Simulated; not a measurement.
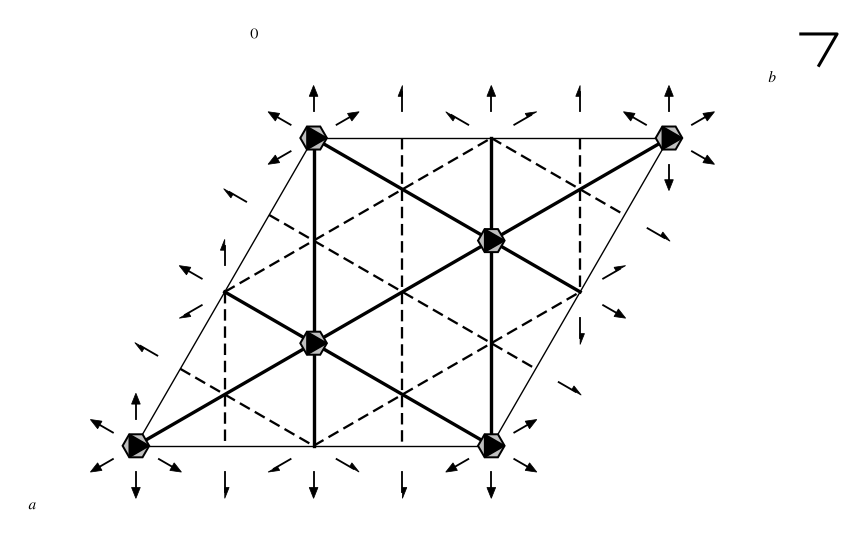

Symmetry elements of a space group, projected down c, computed from the operations of a computed or model structure of composition Tl2Te, which need not be its known form.

Graphical symbols as in the International Tables (origin upper left, heights as fractions; handed screw axes are marked by their printed symbols).

**Which space group is it?**

P-6m2 (No. 187); primitive hexagonal, point group -6m2, 12 general positions a cell.

**List the elements shown.**

−6 axes along c at (0, 0), (1/3, 2/3), (2/3, 1/3); mirror planes holding c and [1 2 0] or [2 1 0] or [−1 1 0]; in-plane glide planes holding c and [1 2 0] or [2 1 0] or [−1 1 0]; a mirror plane normal to c at height 0; 2 axes along [1 2 0] at height 0; 2 axes along [2 1 0] at height 0; 2 axes along [−1 1 0] at height 0; 2₁ axes along [1 2 0] at height 0; 2₁ axes along [2 1 0] at height 0; 2₁ axes along [−1 1 0] at height 0. Heights repeat every half period; positions are (a, b) fractions, modulo 1.

**Write the general positions (in any order).**

x, y, z; −x+y, −x, −z; −y, x−y, z; x, y, −z; −x+y, −x, z; −y, x−y, −z; −y, −x, −z; x, x−y, z; −x+y, y, −z; −y, −x, z; x, x−y, −z; −x+y, y, z

Run time: the PBE single point behind this (3 atoms in its input) took 2 min of wall time on one thread of Arm Neoverse V2, with a peak memory of 0.68 GiB. Launch command: `dft run input.yaml --threads 1 --pin off --max-ram 2048MiB --backend cpu --events-out ev --progress --plain --runs-dir out`. The host was shared with other jobs. The program was a development build.
